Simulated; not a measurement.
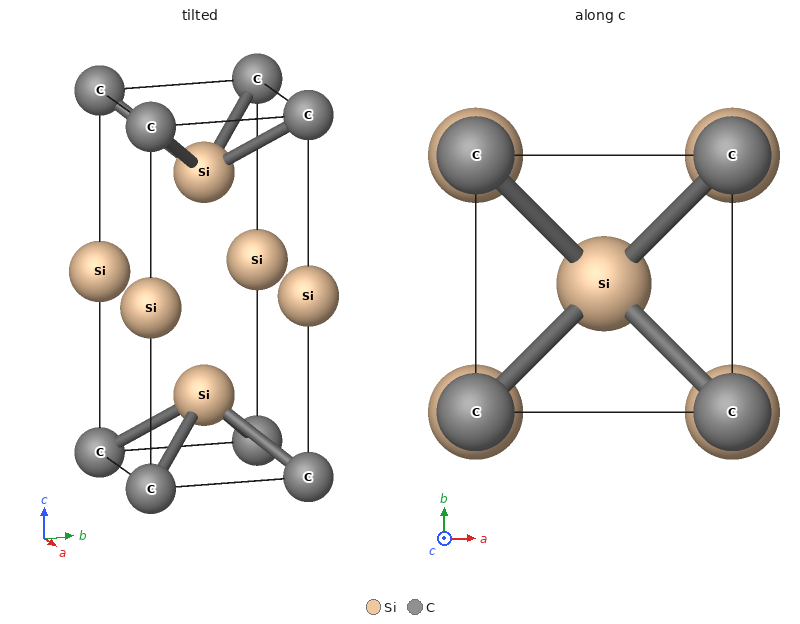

We look at a ball-and-stick model of the crystal slightly off an axis and along the c axis. The conventional unit cell is drawn as a box.

Si₃C, space group P4/mmm (No. 123), a = 2.75 Å, b = 2.75 Å, c = 6.17 Å, α = 90.00°, β = 90.00°, γ = 90.00°.

Computational set-up: DFT PBE, scalar-relativistic, plane waves, PAW, a kinetic-energy cutoff of 420 eV, the zone sampled with 16×16×8 points, Gaussian smearing of 0.1 eV, no spin polarisation.

Predict the gap.

No gap: in this calculation bands cross the Fermi level.

What is the pressure at this volume?

The computed pressure is 0.0 GPa, close to zero.

The starting point was a structure type filled with these elements by a generator (whether the compound takes this form wasn't checked). Earlier steps of the study may have refined or changed the cell and positions. A calculation with the program used it as input.

The PBE single point behind this (4 atoms in its input) took 53 s of wall time on one thread of Intel Xeon at 2.7 GHz, with a peak memory of 0.49 GiB. The host was shared with other jobs. The program was a development build.
